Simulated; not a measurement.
System: ZnCdS2.

```
Zn Cd S
1.0
     3.96716    0.00000    0.00000
    -1.98358    3.43566    0.00000
     0.00000    0.00000   19.69775
Zn Cd S
3 3 6
Direct
  0.00000 0.00000 0.00021
  0.66667 0.33333 0.33355
  0.33333 0.66667 0.66688
  0.33333 0.66667 0.16466
  0.00000 0.00000 0.49800
  0.66667 0.33333 0.83133
  0.33333 0.66667 0.03610
  0.00000 0.00000 0.36944
  0.66667 0.33333 0.70277
  0.66667 0.33333 0.21569
  0.33333 0.66667 0.54902
  0.00000 0.00000 0.88235
```

Space group R3m; started from the ordered alloy on zincblende lattice prototype, which need not be the ambient phase.

Theory: DFT, PBE, plane waves, PAW.

**Predict the valence pseudo-density and electron localisation function between the atoms.**

Zn–S (2.32 Å): the density is about 0.52 e/Å³ at the midpoint; the ELF peaks at about 0.90 in the valence shell of S, 0.8 Å from its nucleus, and is about 0.55 at the midpoint.
Cd–S (2.50 Å): ρ at the midpoint is about 0.44 e/Å³; the ELF peaks at about 0.90 in the valence shell of S, 0.8 Å from its nucleus, and is about 0.35 at the midpoint.
Zn–S (2.40 Å): ρ at the midpoint is about 0.46 e/Å³; the ELF peaks at about 0.90 in the valence shell of S, 0.8 Å from its nucleus, and is about 0.55 at the midpoint.

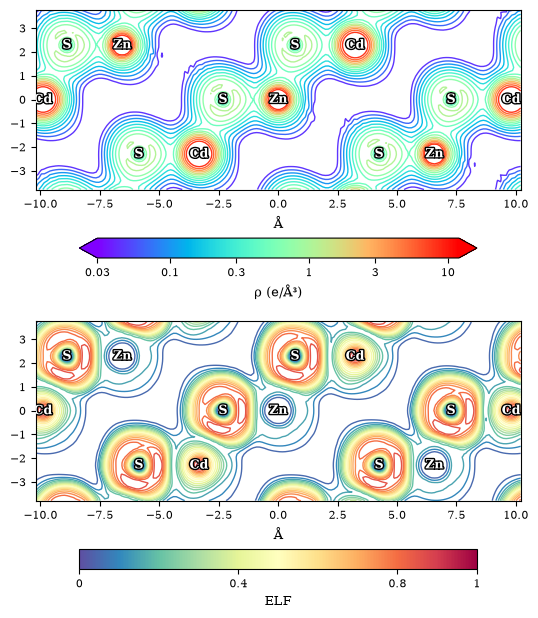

Computed valence pseudo-density and electron localisation function on the (110) plane of the conventional cell, in this order. 

In a PAW calculation such maps are meaningful between the atoms, not at the nuclei.

Run time: the PBE band structure behind this (4 atoms in its input) took 24 s (wall time) on 2 threads of Arm Neoverse N1. Command: `dft run input.yaml --threads 2 --pin off --max-ram 2211MiB --backend cpu --events-out ev --progress --plain --runs-dir out`. The host was shared, so the time is rough. The program was a development build.
